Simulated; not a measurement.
System BN (space group I-42d, No. 122); source of the atomic positions: the geometry relaxed with the program, DFT PBE, scalar-relativistic, plane waves, PAW; the starting structure was generated, so it need not be a known form of this composition.

```yaml
crystal:
  lattice:
    - [6.03277, 0.00000, 0.00000]
    - [0.00000, 6.03277, 0.00000]
    - [0.00000, 0.00000, 3.87872]
  atoms:
    - { symbol: B, position: [0.88144, 0.25000, 0.62500] }
    - { symbol: B, position: [0.11856, 0.75000, 0.62500] }
    - { symbol: B, position: [0.75000, 0.61856, 0.87500] }
    - { symbol: B, position: [0.25000, 0.38144, 0.87500] }
    - { symbol: N, position: [0.11473, 0.25000, 0.62500] }
    - { symbol: N, position: [0.88527, 0.75000, 0.62500] }
    - { symbol: N, position: [0.75000, 0.38527, 0.87500] }
    - { symbol: N, position: [0.25000, 0.61473, 0.87500] }
    - { symbol: B, position: [0.38144, 0.75000, 0.12500] }
    - { symbol: B, position: [0.61856, 0.25000, 0.12500] }
    - { symbol: B, position: [0.25000, 0.11856, 0.37500] }
    - { symbol: B, position: [0.75000, 0.88144, 0.37500] }
    - { symbol: N, position: [0.61473, 0.75000, 0.12500] }
    - { symbol: N, position: [0.38527, 0.25000, 0.12500] }
    - { symbol: N, position: [0.25000, 0.88527, 0.37500] }
    - { symbol: N, position: [0.75000, 0.11473, 0.37500] }
```

Describe how the polyhedra about B are linked (bonds: B–N below 1.7 Å).

B: BN3 triangle, sharing corners with six neighbours.

They form a three-dimensional framework of corner-sharing triangles.

Centre to centre across a shared corner: 2.51 to 2.55 Å.

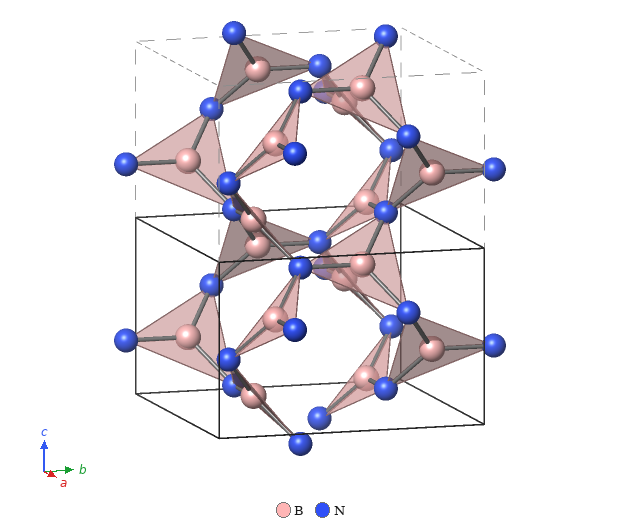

Polyhedra are drawn about B (bonds: B–N below 1.7 Å); other atoms are plain spheres.

Timing: the PBE cell relaxation behind this (8 atoms in its input) took 72 s of wall time on one thread of Arm Neoverse N1, with a peak memory of 0.35 GiB. Launch command: `dft run input.yaml --threads 1 --pin off --max-ram 2560MiB --backend cpu --events-out ev --progress --plain --runs-dir out`. The host was shared with other jobs. The program was a development build.
